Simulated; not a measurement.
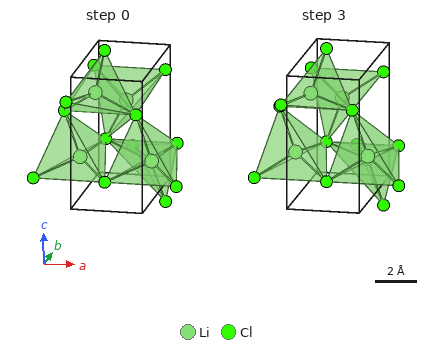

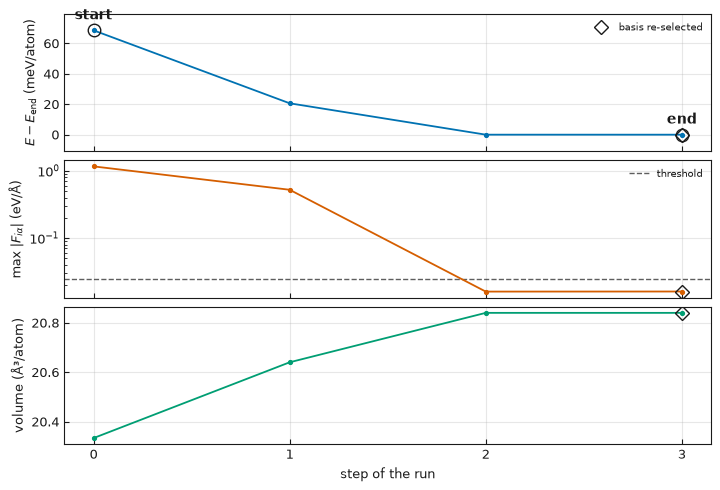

First and last geometry of a relaxation of crystalline LiCl (a generated structure, set up in P1) (coarse preliminary run), with the history of the run. Style: polyhedral. Shown: the cell of the calculation, slightly off an axis.

Method: DFT PBE, scalar-relativistic, plane waves, PAW. Settings: plane-wave cutoff 420 eV; k-point mesh 4 × 2 × 2; occupations gaussian; smearing width 0.1 eV; no spin polarisation; cell and atoms relaxed; force threshold 0.025 eV/Å; at most 60 steps.

**What do the curves and the structures tell?**

It converged. Over 2 accepted moves (3 points after the start) the energy falls by 68.6 meV per atom. Largest force component: 1.2 eV/Å at the start, 0.016 eV/Å at the end. The pressure goes from 1.66 to −0.11 GPa. At 1 point the geometry stayed and the basis and grid were re-selected for the new cell (energy shift of less than 0.05 meV per atom at most each time). A Cl atom moves most relative to the cell: 0.31 Å roughly along [2 1 0]. Largest moves by element: Cl 0.31 Å, Li 0.24 Å. The drawn cell changes as follows: a 3.585 → 3.612 Å (+0.7 %), b 6.783 → 6.829 Å (+0.7 %), c 6.692 → 6.759 Å (+1.0 %), α 90.3° → 90.1°, γ 91.6° → 89.8°; the volume changes by +2.5 %. Some distances before and after: Cl–Li 2.158 → 2.420 Å, Cl–Li 2.173 → 2.434 Å, Cl–Li 2.632 → 2.420 Å, Cl–Li 2.604 → 2.422 Å. Among the angles between lasting bonds that change: Li–Cl–Li 113.5° → 132.1°, Cl–Li–Cl 115.1° → 97.1°, Li–Cl–Li 158.5° → 140.8°. The space group, which depends on the tolerance, stays P1 (No. 1).

Cost: the PBE cell relaxation behind this (8 atoms in its input) needed 16 s of wall time on one thread of Arm Neoverse V2, with a peak memory of 0.34 GiB. Command: `dft run input.yaml --threads 1 --pin off --max-ram 2560MiB --backend cpu --events-out ev --progress --plain --runs-dir out`. The host was shared, and the program was a development build.
